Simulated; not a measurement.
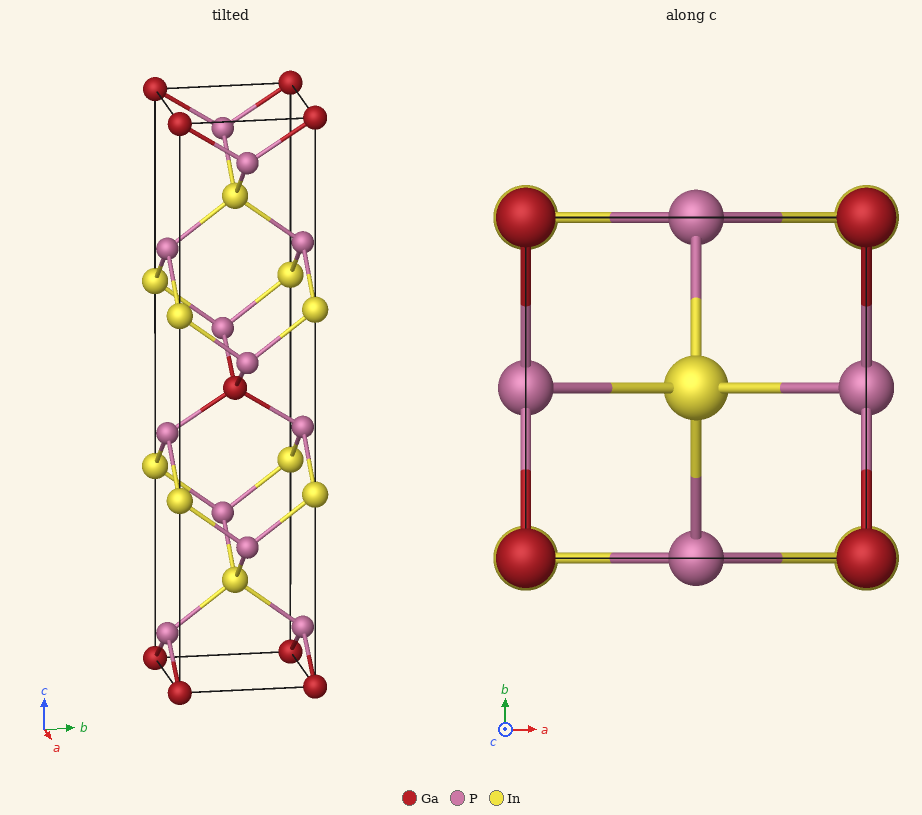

An orthographic ball-and-stick view of the structure, slightly off an axis and along the c axis. The lines enclose the conventional unit cell; boundary atoms appear with their images.

In2GaP3, space group I-4m2 (No. 119), a = 4.059 Å, b = 4.059 Å, c = 17.367 Å, α = 90.00°, β = 90.00°, γ = 90.00°. The model was built from a structure type filled with these elements by a generator (whether the compound takes this form wasn't checked). Earlier steps of the study, as a rule a relaxation of our own, may have changed the cell and positions, so they can lie some per cent off the listed ones. It was the input of a calculation with the program.

This one geometry was computed with an electronic-structure code (DFT, plane waves, PAW) at five levels of theory: HSE06, r2SCAN, PBE0, PBE with spin-orbit coupling and PBE. It was relaxed beforehand with r2SCAN.

Question: Which level gives the highest pressure at this volume, and what does that say about its equilibrium volume?

Answer: Highest: PBE with spin-orbit coupling (1.8 GPa) and PBE (1.9 GPa), which points to the largest equilibrium volume. Lowest, with the smallest volume: HSE06 (0.0 GPa), r2SCAN (0.0 GPa) and PBE0 (-0.2 GPa). Levels within 0.5 GPa of each other can't be told apart.

Question: How does the band gap change with the level of theory?

Answer: PBE with spin-orbit coupling: a gap of 0.75 eV, direct; PBE: a gap of 0.78 eV, direct; r2SCAN: a gap of 1.22 eV, direct; HSE06: a gap of 1.59 eV, direct; PBE0: a gap of 2.19 eV, direct.

Question: Collect the results in a table.

Answer:
| level | cutoff (eV) | k-mesh of the run's cell | gap (eV) | pressure (GPa) |
| --- | --- | --- | --- | --- |
| HSE06 | 420 | 6×6×6 | 1.59 | 0.0 |
| r2SCAN | 500 | 8×8×8 | 1.22 | 0.0 |
| PBE0 | 420 | 6×6×6 | 2.19 | -0.2 |
| PBE with spin-orbit coupling | 420 | 8×8×8 | 0.75 | 1.8 |
| PBE | 420 | 8×8×8 | 0.78 | 1.9 |

Gaps are taken on the k-mesh, the band path or extra points of each run.

Cost: 5 timed runs behind this (inputs of 6 atoms) took 12 s to 10 min of wall time each (median 47 s), on 4 threads of Intel Xeon Platinum 8259CL (Skylake/Cascade Lake). Among them: PBE band structure, 12 s; r2SCAN single point, 16 s; HSE06 single point, 8.5 min; PBE0 single point, 10 min. Launch command: `dft run input.yaml --threads 4 --pin off --max-ram 6451MiB --backend cpu --events-out ev --progress --plain --runs-dir out`. The times give a sense of scale, and aren't a controlled comparison. The hosts were shared, so the times are rough. The program was a development build.
